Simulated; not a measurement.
**Geometry relaxation, with input and output: Hf**

System: Hf (Fm-3m, 1 atom in the cell).
Method: DFT, PBE, PAW with the program's default frozen-core files, scalar-relativistic, no spin polarisation.

The structure was built on a prototype by a generator; it need not be a known phase. It belongs to a series of runs on one base structure; here: fcc relaxed, PAW files. Figures and captions count atoms from 1; the log counts them from 0 in places.

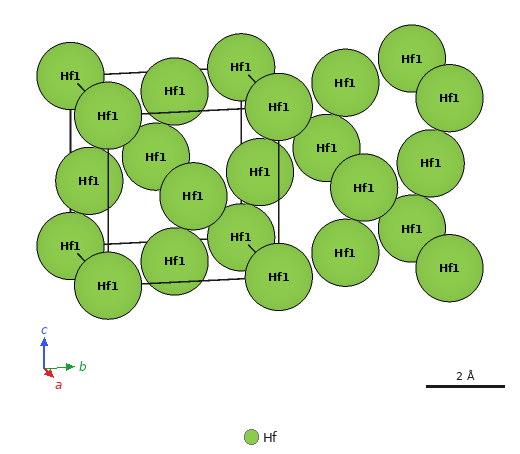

**Figure 1.** The structure as given in the input (spheres-only view of the cell 4 times as large as that of the calculation, set on its symmetry axes, repeated 1 × 2 × 1, seen slightly off an axis; atoms are numbered from 1 in the order of the input).

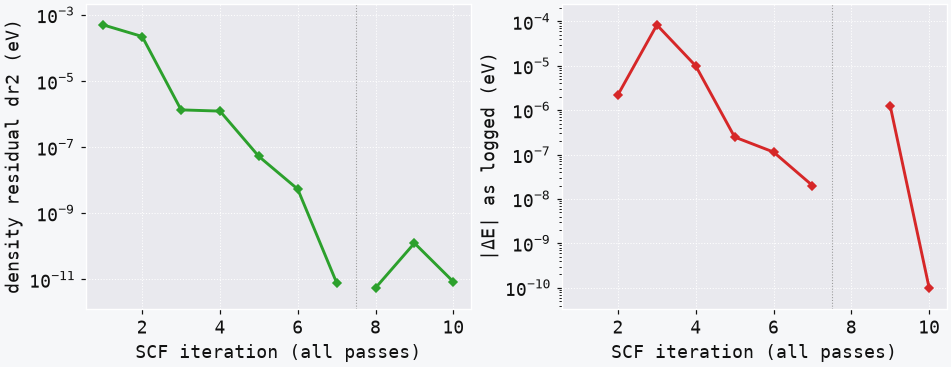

**Figure 2.** Convergence of the self-consistent field: density residual dr2 and size of the energy change against the SCF iteration. The dotted lines part the SCF passes of the relaxation: geometry steps, rejected trials and re-solves on a re-selected basis. The passes take 7 and 3 iterations.

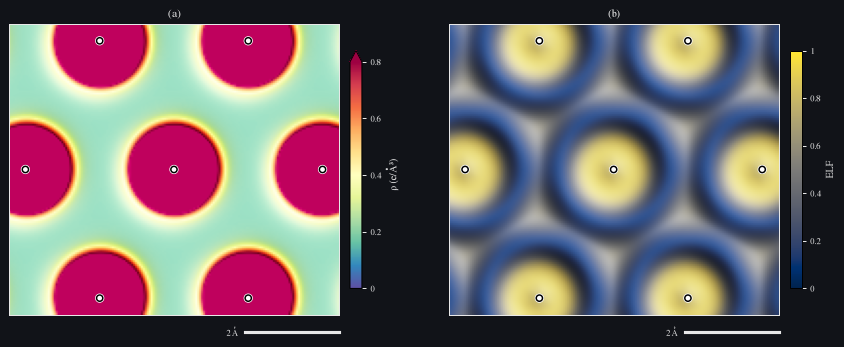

**Figure 3.** (a) valence pseudo-density; (b) electron localisation function on the (111) plane of the conventional cell. Circles mark the nuclei in the plane (Hf). Atoms in the plane: Hf. Hf–Hf (3.17 Å): ρ at the midpoint is about 0.19 e/Å³; the ELF is about 0.25 at the midpoint; no localised pair between them. Away from the nuclei the density in this plane falls to 0.18 e/Å³ at its lowest. The strong features right at Hf lie inside the PAW spheres (semicore, d or f shells) and say nothing about bonding. The fields are those of the smooth PAW valence density.

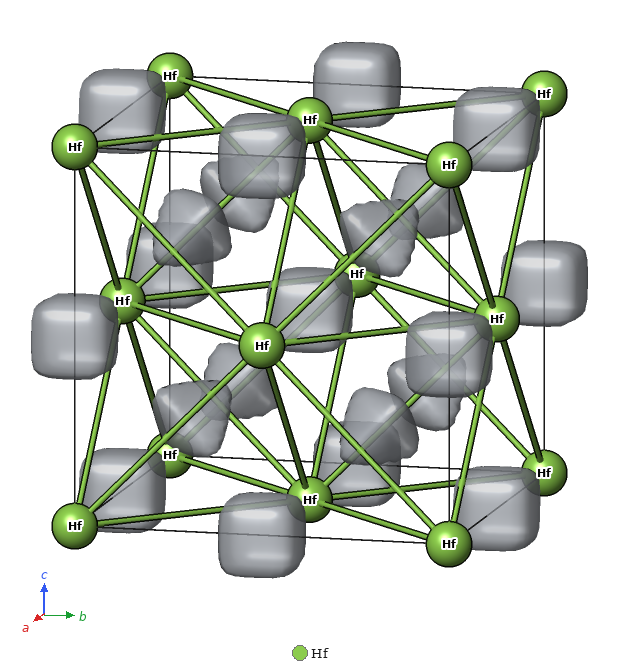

**Figure 4.** Isosurface of the electron localisation function at 0.55 (grey), seen slightly off an axis. Only the valence region is drawn (cores and ρ < 0.01 e/Å³ removed). Sticks mark near contacts. The outline is the cell set on symmetry axes. Profiles from the grid: Hf–Hf (3.17 Å): the ELF is about 0.25 at the midpoint (no localised pair between them).

These pictures come from the run below.

## Input file
```yaml
crystal:
  lattice:
    - [0.0, 2.2427254771, 2.2427254771]
    - [2.2427254771, 0.0, 2.2427254771]
    - [2.2427254771, 2.2427254771, 0.0]
  atoms:
    - { symbol: Hf, position: [0.0, 0.0, 0.0] }
kpoints:
  mp_grid: { grid: [16, 16, 16] }
scf:
  occupations: { method: fermi_dirac, width: 0.05 }
hamiltonian:
  xc: pbe
  pseudopotentials: { kind: paw }
output:
  forces: true
  stress: true
  write_density: true
  write_potential: true
  elf: true
  volumetric_format: npy
relax:
  f_tol: 0.005
  max_steps: 40
  cell: {}
```

Run as:
```bash
dft run input.yaml --threads 1 --pin off --max-ram 3072MiB --backend cpu --events-out ev --progress --plain --runs-dir out
```

## Log
```
Engine: dft, x86_64-unknown-linux-gnu
Pseudopotentials: kind: paw
Pseudopotential: Hf, paw, valence charge 26, recommended cutoff 420 eV (normal), Hf.paw
Functional definition: PBE
  parameter kappa = 0.804
  parameter beta = 0.06672455060314922
  exchange = pbe_x(kappa = kappa, mu = beta*pi^2/3)
  correlation = pbe_c(beta = beta)
Crystal: 1 atoms, lattice volume = 22.561 Å³
Basis set: ecut = 420 eV, 459 PW (Γ), exchange–correlation on 48×48×48 points (8 copies of the dense FFT grid, shifted against one another)
Bands: 17, of which v1, the nominal top of the filled ones, is band 13 counted from 1 (12 counted from 0)
Symmetry: 48 space group operations
Space group: Fm-3m (ITA 225), of the structure as read, at distance tolerance 2.8e-5 Å
k-points: 145 of 4096
Non-local potential: Hf, projectors of the file, l = 0: 3, l = 1: 2, l = 2: 2, l = 3: 3
PAW form: soft (Blöchl's): semilocal exchange-correlation on the pseudo side does not see the compensation charge
PAW one-centre angular grid: Hf, 590 points (default); XC on 64 Gauss nodes
Initial density: superposition of atomic densities (neutral atoms: chi_scale 0, normalization atom), corrected by the library's trained network
Initial wavefunctions: pseudopotential atomic-orbital guess
Functional: x = pbe(κ = 0.804, μ = 0.2195149727645171), c = pbe(β = 0.06672455060314922)
SCF iter   1: F=—  HF=-15721.295320 eV  |F-HF|=—  |Δ(HF+E_count)|=         —  Δρ=2.07e-3  dr2=5.00e-4  ethr=1.77e-3  ⟨swp⟩=5.0  Hψ=10530  notcnv=0
preconditioner: auto → none  [metal: Δε(μ)=0.013 eV  Ē_g=18.499 eV  σ=0.050 eV  W_gap=0.06  n_scr=8 (ndim 8)  ℏωp=38.3 eV  f_vac=0.000  D(μ)=1.82/eV (n_scr^D=14)  sad-step TF]
SCF iter   2: F=—  HF=-15721.295317 eV  |F-HF|=—  |Δ(HF+E_count)|=   2.22e-6  Δρ=1.31e-3  dr2=2.23e-4  ethr=1.92e-6  ⟨swp⟩=2.5  Hψ=5221  notcnv=0
SCF iter   3: F=—  HF=-15721.295400 eV  |F-HF|=—  |Δ(HF+E_count)|=   8.29e-5  Δρ=1.16e-4  dr2=1.34e-6  ethr=8.56e-7  ⟨swp⟩=2.0  Hψ=4171  notcnv=0
SCF iter   4: F=—  HF=-15721.295390 eV  |F-HF|=—  |Δ(HF+E_count)|=   9.89e-6  Δρ=1.02e-4  dr2=1.23e-6  ethr=5.16e-9  ⟨swp⟩=3.2  Hψ=5161  notcnv=0
iter 5 did not close the SCF: its close was put off for the readings that it lacked (scf_convergence_deferred on its scf_iter line)
SCF iter   5: F=-15721.295390 eV  HF=-15721.295390 eV  |F-HF|=8.00e-8  |Δ(HF+E_count)|=   2.48e-7  Δρ=2.90e-5  dr2=5.22e-8  ethr=4.74e-9  ⟨swp⟩=2.0  Hψ=4351  notcnv=0
SCF iter   6: F=—  HF=-15721.295390 eV  |F-HF|=—  |Δ(HF+E_count)|=   1.14e-7  Δρ=6.36e-6  dr2=5.33e-9  ethr=2.01e-10  ⟨swp⟩=5.8  Hψ=15886  notcnv=0
SCF iter   7: F=-15721.295390 eV  HF=-15721.295390 eV  |F-HF|=3.97e-10  |Δ(HF+E_count)|=   2.01e-8  Δρ=3.59e-7  dr2=7.78e-12  ethr=2.05e-11  ⟨swp⟩=8.4  Hψ=15271  notcnv=0
SCF 1 converged in 7 iterations: F = -15721.295390 eV  dr2 = 7.78e-12
  greatest PAW one-centre occupation: 0.998 electrons in one spin orbital (limit 2), on the Hf atom at site 0 (counted from 0), in its partial waves of l = 0
relax step   1: F+E_penalty+E_count = -15721.29539026 eV  Δ(F+E_penalty+E_count) = +0.000e0 eV  max|allowed force component| = 0.000e0 eV/Å  Δτ_max = 0.0000 Å  P = -0.006 GPa  Ω = 22.561 Å³  (7 SCF iters, dr2 threshold 1.00e-7 eV, accepted)
Initial density: handed on by an earlier stage of this run
Initial wavefunctions: pseudopotential atomic-orbital guess (no wavefunctions were taken with the density)
iter 1 solved again at ethr=2.39e-9 eV; its pass at ethr=3.10e-3 eV (dr2=6.22e-7 eV) is discarded
SCF iter   1: F=—  HF=-15721.295391 eV  |F-HF|=—  |Δ(HF+E_count)|=         —  Δρ=3.21e-7  dr2=5.49e-12  ethr=2.39e-9  ⟨swp⟩=3.8  Hψ=18918  notcnv=0
preconditioner: auto → none  [metal: Δε(μ)=0.012 eV  Ē_g=18.505 eV  σ=0.050 eV  W_gap=0.06  n_scr=8 (ndim 8)  ℏωp=38.3 eV  f_vac=0.000  D(μ)=1.82/eV (n_scr^D=14)]
SCF iter   2: F=—  HF=-15721.295390 eV  |F-HF|=—  |Δ(HF+E_count)|=   1.24e-6  Δρ=9.00e-7  dr2=1.24e-10  ethr=1.00e-12  ⟨swp⟩=3.1  Hψ=5507  notcnv=0
SCF iter   3: F=-15721.295390 eV  HF=-15721.295390 eV  |F-HF|=3.64e-12  |Δ(HF+E_count)|=  1.00e-10  Δρ=2.80e-7  dr2=8.41e-12  ethr=1.00e-12  ⟨swp⟩=5.3  Hψ=13920  notcnv=0
SCF 2 converged in 3 iterations: F = -15721.295390 eV  dr2 = 8.41e-12
relax step   2: F+E_penalty+E_count = -15721.29539026 eV  Δ(F+E_penalty+E_count) = -2.256e-10 eV  max|allowed force component| = 0.000e0 eV/Å  Δτ_max = 0.0000 Å  P = -0.006 GPa  Ω = 22.561 Å³  stress off target by 5.79e-3 GPa  SCF on the basis re-selected at this cell (its energy is not comparable with the rows above)  (3 SCF iters)
basis re-selected at this cell: Δ(F+E_penalty+E_count) = -2.256e-10 eV, ΔP = -0.000 GPa vs the last step (what re-selecting the basis moved, of the pressure what is left beyond the Pulay correction that the steps carried, after the strain that the cell walked since its last selection, with what the two solves' SCF thresholds leave and, on support functions, any second-order correction that the steps lacked; it is no measure of the basis error at this ecutwfc). This SCF's stress stands 5.79e-3 GPa from its target on what of the cell is left free (relax.cell.stress_tol is 5.00e-2 GPa) and its largest allowed force component is 0.00e0 eV/Å (relax.f_tol is 5.00e-3 eV/Å): within both
SCF converged after 3 iterations
Free energy (F): -15721.295390 eV
Harris-Foulkes:  -15721.295390 eV  (|F-HF|=3.64e-12)
Internal energy: -15721.281147 eV  (E = F + TS)
E sigma→0 (E₀):  -15721.288269 eV
Entropy (-TS):   -0.014243 eV (-14.243 meV/atom)
Fermi energy:    19.543109 eV
--- Per-component energies (eV) ---
  E_band       = 31.365124
  E_kinetic    = 424.033349
  E_local      = -5092.138700  (includes V_loc(G=0)·N_el)
  E_nonlocal   = -1244.408329
  E_hartree    = 2393.888177
  E_xc         = -300.002165
  E_vxc        = -266.055320  (∫ρ·V_xc dr)
  E_paw        = -6927.704131  (= ΣΔE_a)
  E_vpaw       = 1422.157528  (= ΣTr[D̂ρ^β])
  E_aug_tail   = -0.000001  (compensation charges beyond the density's cutoff)
  E_ewald      = -4974.949346
  E_smearing   = -0.014243  (= −TS)
  E_closure    = -0.000000  (closes the sum)
  Σ components = -15721.295390   (vs F -15721.295390, Δ=0.00e0)
--- Forces (eV/Å), atoms counted from 1 ---
  atom   1  Hf     0.00000000    -0.00000000    -0.00000000
  max |Σ_I F_I| component: 3.79e-29 eV/Å
--- Stress (GPa, compression-positive) ---
       -0.005788       0.000000       0.000000
        0.000000      -0.005788      -0.000000
       -0.000000       0.000000      -0.005788
  P = ⅓ Tr σ = -0.0058 GPa (-0.058 kbar)
--- Band table (eV; the first three rows and the last of 145) ---
  k-point 0: bands = ["-42.1978", "-10.4807", "-10.4807", "-10.4807", "7.8367", "7.8567", "7.8567", "7.8567", "7.9282", "7.9282", "7.9282", "12.3667", "20.9331", "20.9331", "20.9331", "23.6958", "23.6958"]
  k-point 1: bands = ["-42.1955", "-10.5127", "-10.4848", "-10.4848", "7.8386", "7.8562", "7.8582", "7.8582", "7.9255", "7.9255", "7.9283", "12.5020", "20.7958", "20.9994", "20.9994", "23.6246", "23.6246"]
  k-point 2: bands = ["-42.1890", "-10.6030", "-10.4963", "-10.4963", "7.8434", "7.8558", "7.8623", "7.8623", "7.9181", "7.9181", "7.9286", "12.8939", "20.4476", "21.1641", "21.1641", "23.4760", "23.4760"]
  k-point 144: bands = ["-42.1180", "-10.9982", "-10.9982", "-10.7764", "7.8670", "7.8670", "7.8712", "7.8876", "7.8876", "7.8902", "7.9148", "17.7766", "19.1485", "19.1485", "22.0171", "26.4112", "28.4676"]
--- Relaxed structure (1 steps of the walk, 1 accepted, 1 SCFs on fresh bases) ---
  F+E_penalty+E_count = -15721.29539026 eV   max|allowed force component| = 0.000e0 eV/Å   (the final SCF, on the basis selected at the relaxed cell)
  cell:  # Å, volume = 22.5610 Å³
    - [0.0, 2.2427254771, 2.2427254771]
    - [2.2427254771, 0.0, 2.2427254771]
    - [2.2427254771, 2.2427254771, 0.0]
  atoms:
    - { symbol: Hf, position: [0.0, 0.0, 0.0] }
```

## File rho_z.tsv
```
# z_ang	rho[e/angstrom^3]
# format = dft-planar-average/11
# lattice	0.000000000	2.242725477	2.242725477
# lattice	2.242725477	0.000000000	2.242725477
# lattice	2.242725477	2.242725477	0.000000000
# sites	1
# site	72	0.000000000	0.000000000	0.000000000
0.000000	3.131511e0
0.132154	2.985782e0
0.264308	2.590480e0
0.396462	2.052015e0
0.528615	1.495323e0
0.660769	1.017706e0
0.792923	6.652185e-1
0.925077	4.367710e-1
1.057231	3.045815e-1
1.189385	2.351595e-1
1.321539	2.016494e-1
1.453693	1.871531e-1
1.585846	1.831572e-1
1.718000	1.871531e-1
1.850154	2.016494e-1
1.982308	2.351595e-1
2.114462	3.045815e-1
2.246616	4.367710e-1
2.378770	6.652185e-1
2.510923	1.017706e0
2.643077	1.495323e0
2.775231	2.052015e0
2.907385	2.590480e0
3.039539	2.985782e0
```

## File v_z.tsv
```
# z_ang	v_es[eV]	v_tot[eV]
# format = dft-planar-average/11
# xc	pbe
# density_cutoff_ev	1680
# datasets	Hf=:simpson_from_first_knot:soft
# lattice	0.000000000	2.242725477	2.242725477
# lattice	2.242725477	0.000000000	2.242725477
# lattice	2.242725477	2.242725477	0.000000000
# sites	1
# site	72	0.000000000	0.000000000	0.000000000
0.000000	5.737328e0	-8.941210e0
0.132154	5.884171e0	-8.634196e0
0.264308	6.348137e0	-7.723024e0
0.396462	7.185611e0	-6.228984e0
0.528615	8.454220e0	-4.201580e0
0.660769	1.015069e1	-1.751448e0
0.792923	1.215290e1	9.548332e-1
0.925077	1.422181e1	3.666465e0
1.057231	1.610019e1	6.085088e0
1.189385	1.757999e1	7.960215e0
1.321539	1.859196e1	9.197648e0
1.453693	1.918136e1	9.854758e0
1.585846	1.937442e1	1.004819e1
1.718000	1.918136e1	9.854758e0
1.850154	1.859196e1	9.197648e0
1.982308	1.757999e1	7.960215e0
2.114462	1.610019e1	6.085088e0
2.246616	1.422181e1	3.666465e0
2.378770	1.215290e1	9.548332e-1
2.510923	1.015069e1	-1.751448e0
2.643077	8.454220e0	-4.201580e0
2.775231	7.185611e0	-6.228984e0
2.907385	6.348137e0	-7.723024e0
3.039539	5.884171e0	-8.634196e0
```

## Trajectory as extended XYZ (Å, eV, eV/Å), 2 frames, from step=1 to step=2
```
1
Lattice="0.0000 2.2427 2.2427 2.2427 0.0000 2.2427 2.2427 2.2427 0.0000" Properties=species:S:1:pos:R:3:forces:R:3 step=1 energy=-15721.29539 pressure_GPa=-0.01
Hf    0.0000    0.0000    0.0000    0.0000   0.0000   0.0000
1
Lattice="0.0000 2.2427 2.2427 2.2427 0.0000 2.2427 2.2427 2.2427 0.0000" Properties=species:S:1:pos:R:3:forces:R:3 step=2 energy=-15721.29539 pressure_GPa=-0.01
Hf    0.0000    0.0000    0.0000    0.0000   0.0000   0.0000
```

## Results in brief

```csv
quantity,value
outcome,converged
space group (tolerance 0.01 Å),Fm-3m (225)
electrons treated,26
free energy,−15721.2954 eV
Fermi energy,19.543 eV
pressure,−0.01 GPa
final volume,22.56 Å³
largest force (length of the vector) at the end,under 0.001 eV/Å
final cell,"a = 3.172 Å, b = 3.172 Å, c = 3.172 Å, α = 60.00°, β = 60.00°, γ = 60.00°"
hardware,"1 thread of AMD EPYC (Zen 5), 16 GiB of memory available, shared host"
wall time,8.1 s (CPU time 3.4 s; the host was busy)
peak memory,0.43 GiB
```

## Notes

Spin–orbit coupling is left out, which matters for Hf.
